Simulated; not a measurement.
```
Al N
1.0
     0.00000   -2.09748    2.09748
    -2.09748    2.09748    0.00000
    -4.43039   -4.43039   -4.43039
Al N
3 3
Direct
  0.00000 0.00000 0.99733
  0.33333 0.66667 0.66400
  0.66667 0.33333 0.33066
  0.00000 0.00000 0.75267
  0.33333 0.66667 0.41934
  0.66667 0.33333 0.08600
```

Space group R3m; started from the zincblende prototype, which need not be the ambient phase; changed on purpose from its base cell (epitaxial 111 strain -4.0%); computed pressure about 21 GPa in this cell.

These are results of DFT, PBE, plane waves, PAW, not measurements.

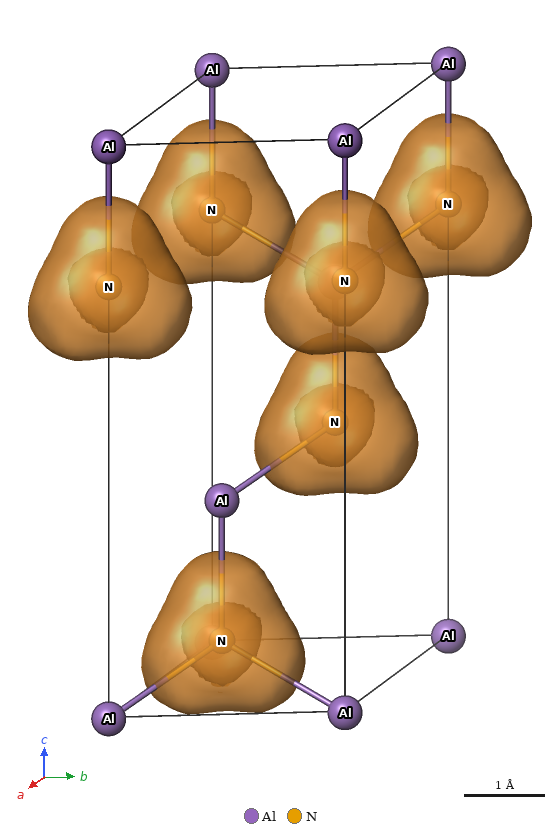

AlN. Isosurface of the ELF at 0.75 (orange), seen at an oblique angle. Only the valence region is drawn (cores and ρ < 0.01 e/Å³ removed). Sticks mark near contacts.

Core electrons are frozen (PAW), and the valence fields are smoothed inside the atomic spheres.

Question: Identify the bonds, lone pairs and shells in this picture.

Answer: At this value the surface marks out three regions on N in which the atom's valence shell and bonds are merged, counted in one cell of 6 atoms. Regions shared between cells count once.

Values along some short contacts:
Al–N (1.84 Å): the ELF peaks at about 0.90 in the valence shell of N, 0.7 Å from its nucleus, and is about 0.85 at the midpoint.

Question: Does the calculation make it a metal, or give it a gap?

Answer: It is gapped, with a Kohn–Sham gap of 3.1 eV on the k-point mesh, an upper bound to the gap of this method.

The PBE single point behind this (2 atoms in its input) took 1.2 s on 2 threads of AMD EPYC 7R13 (Zen 3), with a peak memory of 0.43 GiB. Command: `dft run input.yaml --threads 2 --pin off --max-ram 29491MiB --backend cpu --events-out ev --progress --plain --runs-dir out`. The host was shared with other jobs. The program was a development build.
